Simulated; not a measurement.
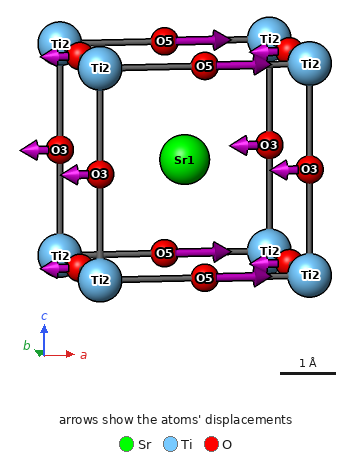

One vibrational mode of solid SrTiO3 (a generated structure) at the zone centre. The purple arrows give the relative displacements of the atoms. A ball-and-stick model of the cell of the calculation, seen slightly off an axis. Only the shorter bonds are drawn.

All numbers below come from DFT PBE, scalar-relativistic, plane waves, PAW. Settings: plane-wave cutoff 420 eV; k-point mesh 8 × 8 × 8; occupations fixed; no spin polarisation.

Frequencies are those without the non-analytic (LO–TO) term.

Question: Give the symmetry, activity and frequency of this mode.

Answer: This is the T₁u mode (triply degenerate; one member of the set is drawn) at 509 cm⁻¹, the highest optical level (1 lower level is imaginary, so the structure is unstable), infrared-active by symmetry. The Sr atoms hardly move; it stretches short O–Ti bonds (1.97 Å); the kinetic energy is shared as O 99 %, Ti 1 %. Its infrared intensity is 32 (D/Å)²/amu for the set.

Cost: the PBE phonon run behind this took 12 min of wall time on one thread of Arm Neoverse V1, with a peak memory of 1.2 GiB. Command: `dft run input.yaml --threads 1 --pin off --max-ram 2560MiB --backend cpu --events-out ev --progress --plain --runs-dir out`. The host was shared, so the time is rough. The program was a development build.
